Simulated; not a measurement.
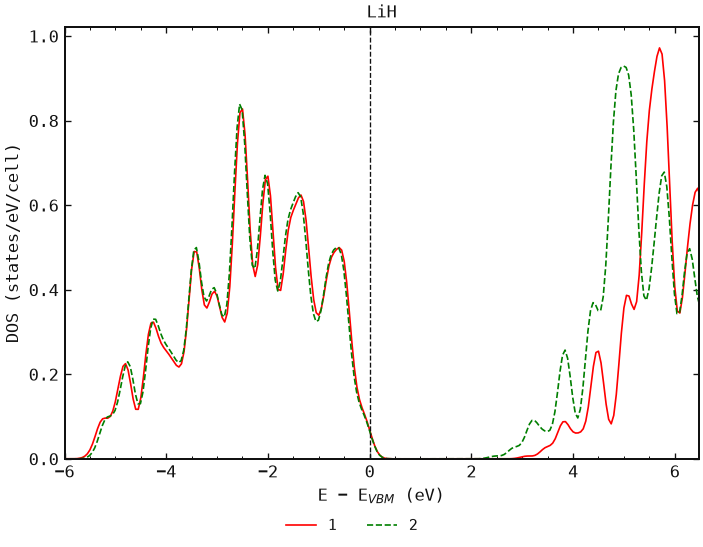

Total densities of states of LiH, space group I4/mmm, 2 atoms in the cell, rocksalt type, uniaxial (z) strain +5.2%, by two methods on the same cell. The curves are built from the levels of the k mesh with Gaussians 0.3 eV wide, which also blur the band edges. Each is counted from its own valence-band top.

Question: Which curve is which? The methods: r2SCAN, PBE.

Answer: 1 is r2SCAN; 2 is PBE. r2SCAN gives a gap of 3.09 eV and PBE gives a gap of 2.47 eV.

Settings. r2SCAN: DFT, r2SCAN, plane waves, PAW, no spin polarisation, 10×10×10 k mesh, 500 eV cutoff. PBE: DFT, PBE, plane waves, PAW, no spin polarisation, 10×10×10 k mesh, 420 eV cutoff, Fermi-Dirac smearing of 0.02 eV.

Wall time of the runs with 2 atoms in the input: PBE single point, 0.5 s; r2SCAN single point, 0.86 s. They ran on 4 threads (processor not recorded). This isn't a like-for-like benchmark. The program was a development build.
